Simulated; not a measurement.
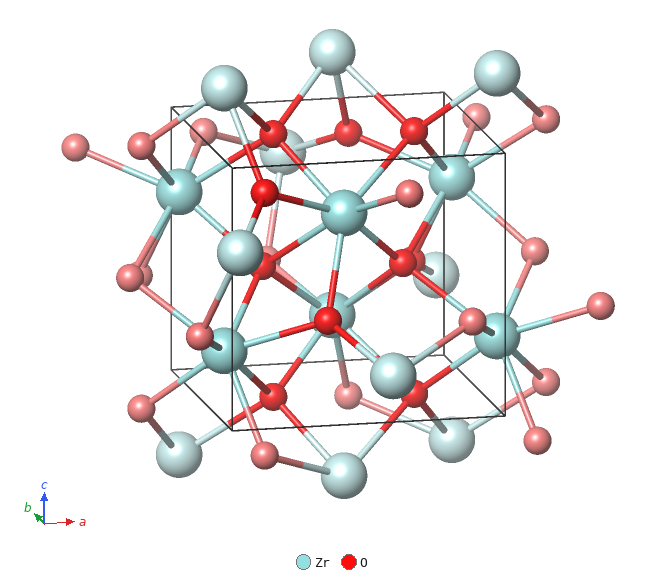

View slightly off an axis, drawn as a ball-and-stick model. One conventional unit cell is framed, with atoms on its boundary repeated. Bonded atoms from the next cells complete the picture, in fainter colours.

ZrO$_{2}$, space group Pca2_1 (No. 29), a = 5.287 Å, b = 5.073 Å, c = 5.098 Å, α = 90.00°, β = 90.00°, γ = 90.00°. Its origin is a structure type filled with these elements by a generator (whether the compound takes this form wasn't checked). Earlier steps of the study may have refined or changed the cell and positions. It was the input of a calculation with the program.

This one geometry was computed with an electronic-structure code (DFT, plane waves, PAW) at five levels of theory: PBE with spin-orbit coupling, r2SCAN, PBE0, PBE and HSE06. It was relaxed beforehand with r2SCAN.

Which level gives the highest pressure at this volume, and what does that say about its equilibrium volume?

Answer. Highest: PBE with spin-orbit coupling (3.7 GPa) and PBE (3.7 GPa), which points to the largest equilibrium volume. Lowest, with the smallest volume: PBE0 (-2.5 GPa) and HSE06 (-2.6 GPa). Levels within 0.5 GPa of each other can't be told apart.

How does the band gap change with the level of theory?

Answer. PBE: a gap of 3.89 eV, indirect; PBE with spin-orbit coupling: a gap of 3.89 eV, indirect; r2SCAN: a gap of 4.40 eV, indirect; HSE06: a gap of 5.51 eV, indirect; PBE0: a gap of 6.28 eV, indirect.

Collect the results in a table.

Answer.
| level | cutoff (eV) | k-mesh of the run's cell | gap (eV) | pressure (GPa) |
| --- | --- | --- | --- | --- |
| PBE with spin-orbit coupling | 420 | 6×6×6 | 3.89 | 3.7 |
| r2SCAN | 500 | 6×6×6 | 4.40 | 0.0 |
| PBE0 | 420 | 4×4×4 | 6.28 | -2.5 |
| PBE | 420 | 6×6×6 | 3.89 | 3.7 |
| HSE06 | 420 | 4×4×4 | 5.51 | -2.6 |

Gaps are taken on the k-mesh, the band path or extra points of each run.

Timing: 5 timed runs behind this (inputs of 12 atoms) needed 8.7 s to 2.2 min of wall time each (median 42 s), on one NVIDIA H100 GPU, with 2 threads of AMD EPYC 7R13 (Zen 3). Of these: r2SCAN single point, 8.7 s; PBE band structure, 8.8 s; PBE0 single point, 2 min; HSE06 single point, 2.2 min. Each time covers all that its run computed. The hosts were shared, and the program was a development build.
